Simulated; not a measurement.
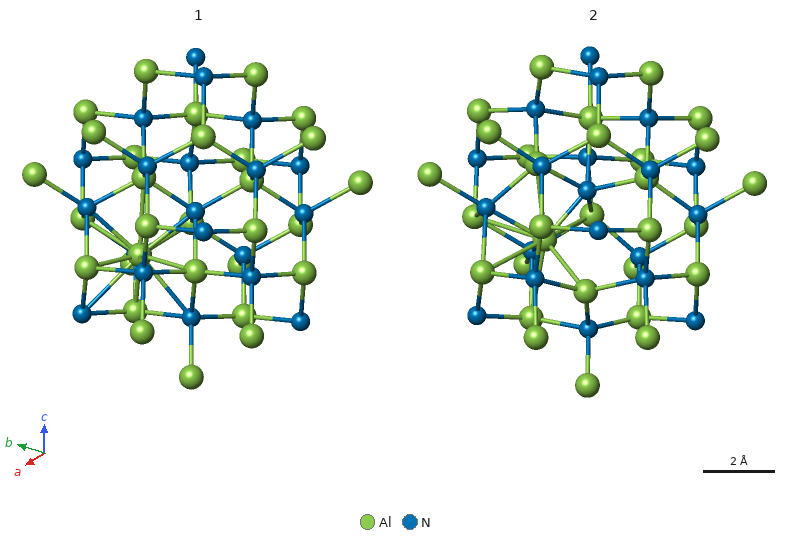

Two geometries of a defect cell of composition Al49N48 (cell charge +1), drawn at one scale. One is the start of a relaxation, the other its converged end. Style: ball-and-stick. Shown: the atoms within 5.0 Å of the atom that moves most (axes of the cell of the calculation (origin shifted)), from a free direction.

Level of theory: DFT, PBEsol, PAW, plane waves. Settings: plane-wave cutoff 420 eV; k-point mesh 1 × 1 × 1; mesh shifted by (0.25, 0.25, 0.25); no spin polarisation; atoms relaxed in a fixed cell; force threshold 0.03 eV/Å; at most 80 steps.

**Which of the two is the end point?**

Structure 2 is the relaxed one. An N atom moves most: 0.72 Å roughly along +c. Largest moves by element: N 0.72 Å, Al 0.62 Å. The lattice vectors keep their values. Among the contacts that change: Al–N 1.918 → 3.229 Å, Al–N 3.130 → 2.300 Å, Al–N 2.353 → 2.916 Å, Al–N 2.318 → 2.849 Å. New near contacts form: Al–N (3.13 → 2.30 Å). Near contacts open: Al–N (1.92 → 3.23 Å). Among the angles between lasting bonds that change: Al–Al–N 169.9° → 124.0°, Al–N–Al 170.1° → 136.1°, Al–N–Al 110.7° → 133.8°. Over 12 geometry steps the energy falls by 6.629 eV per cell of the calculation. Largest force component: 6.3 eV/Å at the start, 0.023 eV/Å at the end.

Limits of the set-up: the cell is charged, on a uniform background, and energies carry no finite-size correction.

Timing: the PBEsol relaxation behind this (97 atoms in its input) needed 3.2 min on 7 threads of Arm Neoverse V2. The host was shared with other jobs. The program was a development build.
